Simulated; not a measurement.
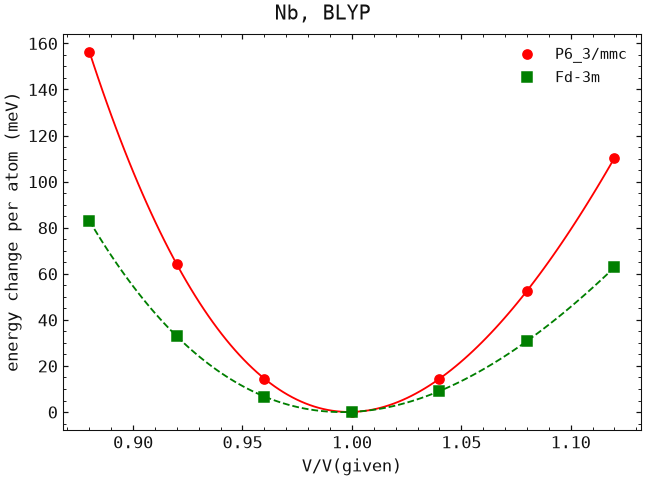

Energy change per atom against V/V(given), with one curve for each structure, for Nb. Each energy curve has its own zero, so the curves don't rank the structures.

Settings that differ: P6_3/mmc: k mesh 14×14×4; Fd-3m: k mesh 10×10×10; V(given) differs: P6_3/mmc 19.43 Å³/atom, Fd-3m 27.59 Å³/atom.

The fitted equilibrium volumes, smallest first, are P6_3/mmc 19.41, Fd-3m 27.47 Å³/atom. The fitted bulk moduli, smallest first, are Fd-3m 58, P6_3/mmc 149 GPa.

Calculation: plane-wave DFT, scalar-relativistic PAW made under PBE with cores redone for the functional, no dispersion; the given relaxed cell is scaled uniformly, energy at zero smearing counts from the unscaled cell, pressure at the given Fermi-Dirac smearing is positive in compression. Level: BLYP, no spin polarisation.

```json
{"setting": "wave cutoff", "value": "420 eV"}
{"setting": "smearing width", "value": "0.1 eV"}
```

Time and hardware: 14 timed runs behind this (BLYP equation of state; inputs of 2 to 4 atoms) took 1.6 to 9.4 s of wall time each (median 4.3 s), on 2 threads of Arm Neoverse V1 (where recorded). Some hosts were shared with other jobs. The program was a development build.
